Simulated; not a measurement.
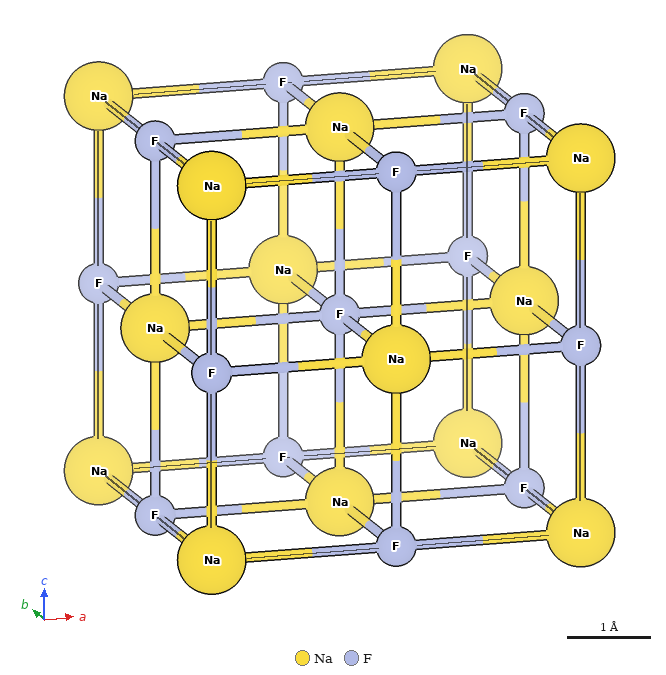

Structure drawing (ball-and-stick), viewed slightly off an axis. The outline marks the conventional unit cell. Cell: a = 4.70 Å, b = 4.70 Å, c = 4.70 Å, α = 90.00°, β = 90.00°, γ = 90.00°.

The initial geometry was a structure type filled with these elements by a generator (whether the compound takes this form wasn't checked). Earlier steps of the study may have refined or changed the cell and positions. An electronic-structure calculation with the program was run on it.

> Notes on the structure:

The structure is one of NaF. It is face-centred cubic, space group Fm-3m (No. 225). It belongs to the family called rock salt (NaCl type). With Z = 4, the cell contains 4 Na, 4 F. The neighbours of Na are six F in an octahedral arrangement at about 2.3 Å. The F atoms are each bonded to six Na in an octahedral arrangement at about 2.3 Å. The bonds build a three-dimensional framework.

All computed values are from the program, DFT PBEsol, scalar-relativistic, plane waves, PAW. Settings: a basis cut at 420 eV, k-points about 0.29 Å⁻¹ apart, Gaussian smearing of 0.02 eV, no spin polarisation.

> Predict the gap.

An insulator at this level, with a gap of 5.97 eV, direct.

> List the Bader charges.

Na +0.88 e; F -0.88 e.

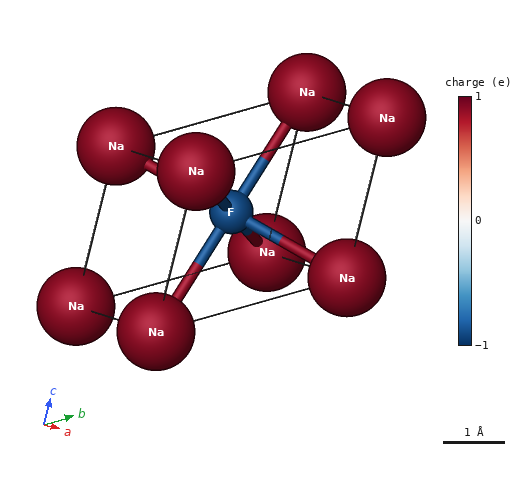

The atoms coloured by those charges. The run's cell of 2 atoms is drawn, so axes and origin can differ from the first picture.

> Are forces and stress small enough to call this relaxed?

No. All forces vanish to within 0.01 eV/Å. The pressure is -2.0 GPa, so the cell would contract.

The PBEsol single point behind this (2 atoms in its input) took 8.4 s on one thread of Intel Xeon Platinum 8488C (Sapphire Rapids), with a peak memory of 0.33 GiB. Launch command: `dft run input.yaml --threads 1 --pin off --max-ram 2560MiB --backend cpu --events-out ev --progress --plain --runs-dir out`. The host was shared, so the time is rough. The program was a development build.
